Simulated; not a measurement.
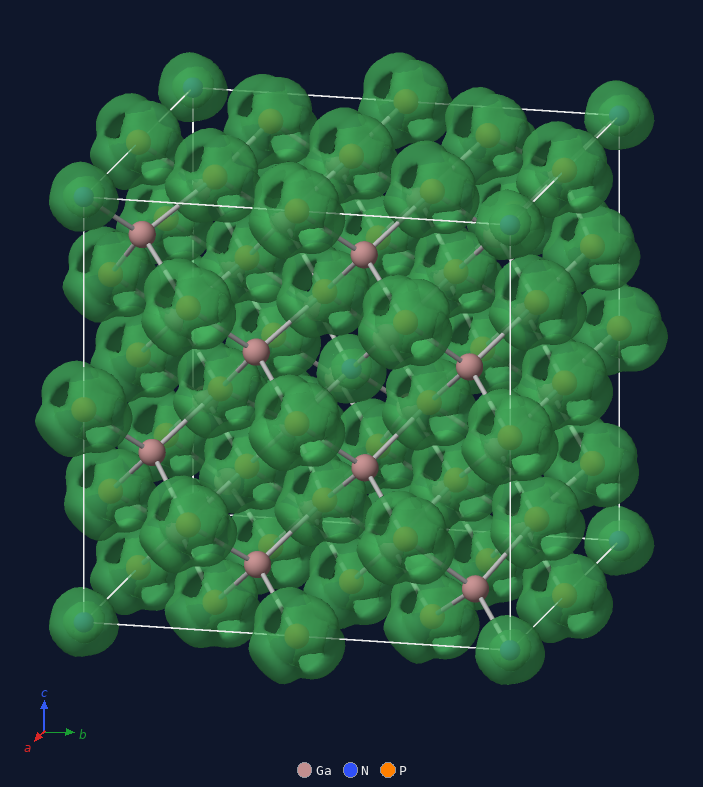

Figure 1: Ga16P15N. Isosurface of the electron localisation function at 0.75 (green), seen slightly off an axis. Core shells and regions of very low density are left out. Sticks mark near contacts.

Space group I-43m; a generated structure, not necessarily the stable one.

Computed with DFT PBEsol, scalar-relativistic, plane waves, PAW.

Input

```
crystal:
  lattice:
    - [-5.3778774659, 5.3778774659, -5.3778774659]
    - [5.3778774659, 5.3778774659, 5.3778774659]
    - [5.3778774659, -5.3778774659, -5.3778774659]
  atoms:
    - { symbol: Ga, position: [0.25, 0.0318795165, 0.75] }
    - { symbol: Ga, position: [0.0318795165, 0.25, 0.75] }
    - { symbol: Ga, position: [0.5048399478, 0.0027936528, 0.5027936528] }
    - { symbol: Ga, position: [0.752046295, 0.4972063472, 0.75] }
    - { symbol: Ga, position: [0.25, 0.25, 0.5318795165] }
    - { symbol: Ga, position: [0.4972063472, 0.752046295, 0.75] }
    - { symbol: Ga, position: [0.0027936528, 0.5048399478, 0.5027936528] }
    - { symbol: Ga, position: [0.747953705, -0.0048399478, 0.247953705] }
    - { symbol: Ga, position: [0.4972063472, 0.25, 0.252046295] }
    - { symbol: Ga, position: [0.747953705, 0.747953705, 0.4951600522] }
    - { symbol: Ga, position: [0.0027936528, 0.0027936528, 0.0048399478] }
    - { symbol: Ga, position: [0.25, 0.4972063472, 0.252046295] }
    - { symbol: Ga, position: [-0.0048399478, 0.747953705, 0.247953705] }
    - { symbol: Ga, position: [0.752046295, 0.25, -0.0027936528] }
    - { symbol: Ga, position: [0.4681204835, 0.4681204835, -0.0318795165] }
    - { symbol: Ga, position: [0.25, 0.752046295, -0.0027936528] }
    - { symbol: "N", position: [0.25, 0.25, 0.75] }
    - { symbol: P, position: [0.0042913856, 0.4948357738, 0.75] }
    - { symbol: P, position: [0.4948357738, 0.25, 0.5042913856] }
    - { symbol: P, position: [0.75, 0.75, 0.75] }
    - { symbol: P, position: [0.25, 0.4948357738, 0.5042913856] }
    - { symbol: P, position: [0.4948357738, 0.0042913856, 0.75] }
    - { symbol: P, position: [0.0051642262, 0.7594556118, 0.5051642262] }
    - { symbol: P, position: [0.75, 0.25, 0.25] }
    - { symbol: P, position: [0.4957086144, 0.4957086144, 0.2405443882] }
    - { symbol: P, position: [0.7594556118, 0.0051642262, 0.5051642262] }
    - { symbol: P, position: [0.0042913856, 0.25, -0.0051642262] }
    - { symbol: P, position: [0.25, 0.75, 0.25] }
    - { symbol: P, position: [0.0051642262, 0.0051642262, 0.2594556118] }
    - { symbol: P, position: [0.7405443882, 0.4957086144, -0.0042913856] }
    - { symbol: P, position: [0.4957086144, 0.7405443882, -0.0042913856] }
    - { symbol: P, position: [0.25, 0.0042913856, -0.0051642262] }
basis:
  ecutwfc: 420
kpoints:
  mp_grid: { grid: [4, 4, 4] }
hamiltonian:
  xc: pbesol
scf:
  occupations: { method: gaussian, width: 0.02 }
output:
  forces: true
  stress: true
  eigenvalues: true
  write_density: true
  write_potential: true
  elf: true
  volumetric_format: npy
relax:
  adjacent_minimum: "off"
  f_tol: 0.005
  max_steps: 80
  cell: { stress_tol: 0.05 }
```

Run with:

```sh
dft run input.yaml --threads 8 --pin off --max-ram 22528MiB --backend cpu --events-out ev --progress --plain --runs-dir out
```

Below, planes, directions and counts refer to the conventional cell (a = 10.76 Å, b = 10.76 Å, c = 10.76 Å, α = 90.00°, β = 90.00°, γ = 90.00°).

The fields are those of the relaxed geometry.

### Where are the electrons localised?

The surface consists of 30 regions on P in which the atom's valence shell and bonds are merged and two regions wrapped around N (the valence shell of each), counted in one cell of 64 atoms. Any copies at cell faces, edges or corners count once.

Values along the shortest contacts:
Ga–N (2.03 Å): the ELF peaks at about 0.85 in the valence shell of N, 0.7 Å from its nucleus, and is about 0.45 at the midpoint. Ga–P (2.33 Å): the ELF peaks at about 0.90 in the valence shell of P, 0.8 Å from its nucleus, and is about 0.75 at the midpoint.

Time and hardware: a run of the PBEsol cell relaxation behind this (32 atoms in its input) took 70 s (wall time) on 8 threads of Arm Neoverse V2, with a peak memory of 3.4 GiB. The host was shared, so the time is rough. The program was a development build.
